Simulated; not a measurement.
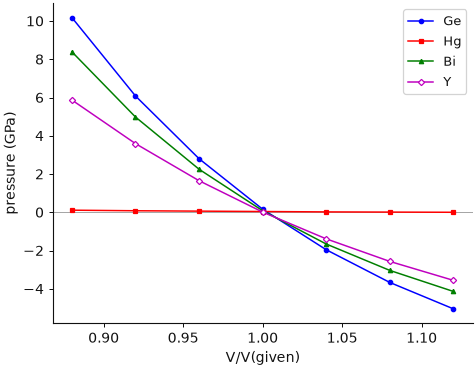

Plotted: pressure against V/V(given), with one curve for each element, for Bi, Ge, Hg and Y (all in space group P6_3/mmc (No. 194)).

How it was computed, with an electronic-structure code: plane-wave DFT, scalar-relativistic PAW made under PBE with cores redone for the functional, no dispersion; the given relaxed cell is scaled uniformly, energy at zero smearing counts from the unscaled cell, pressure at the given Fermi-Dirac smearing is positive in compression. Level: RPBE, no spin polarisation.

```tsv
setting	value
wave cutoff	420 eV
smearing width	0.1 eV
```

Settings that differ: Ge: k mesh 19×19×11; Hg: k mesh 8×8×5; Bi: k mesh 17×17×9; Y: k mesh 16×16×9; V(given) differs: Ge 19.84 Å³/atom, Hg 95.70 Å³/atom, Bi 32.52 Å³/atom, Y 34.21 Å³/atom.

Give the values behind the plot as a table.

Ge:
| V/V(given) | pressure (GPa) |
| --- | --- |
| 0.88 | 10.18 |
| 0.92 | 6.08 |
| 0.96 | 2.80 |
| 1.00 | 0.16 |
| 1.04 | −1.96 |
| 1.08 | −3.67 |
| 1.12 | −5.05 |

Hg:
| V/V(given) | pressure (GPa) |
| --- | --- |
| 0.88 | 0.11 |
| 0.92 | 0.08 |
| 0.96 | 0.06 |
| 1.00 | 0.04 |
| 1.04 | 0.02 |
| 1.08 | 0.01 |
| 1.12 | 0.00 |

Bi:
| V/V(given) | pressure (GPa) |
| --- | --- |
| 0.88 | 8.39 |
| 0.92 | 4.98 |
| 0.96 | 2.25 |
| 1.00 | 0.08 |
| 1.04 | −1.66 |
| 1.08 | −3.04 |
| 1.12 | −4.14 |

Y:
| V/V(given) | pressure (GPa) |
| --- | --- |
| 0.88 | 5.87 |
| 0.92 | 3.59 |
| 0.96 | 1.65 |
| 1.00 | 0.01 |
| 1.04 | −1.39 |
| 1.08 | −2.57 |
| 1.12 | −3.56 |

Note: no dispersion: the cell expands far past the measured one (Hg); the volumes run don't bracket the minimum of the energy, so any equilibrium value is extrapolated (Hg).

Time and hardware: 28 timed runs behind this (RPBE equation of state; inputs of 2 atoms) needed 1.8 to 6.5 s of wall time each (median 3.9 s), on 2 to 4 threads (processor not recorded). The program was a development build.
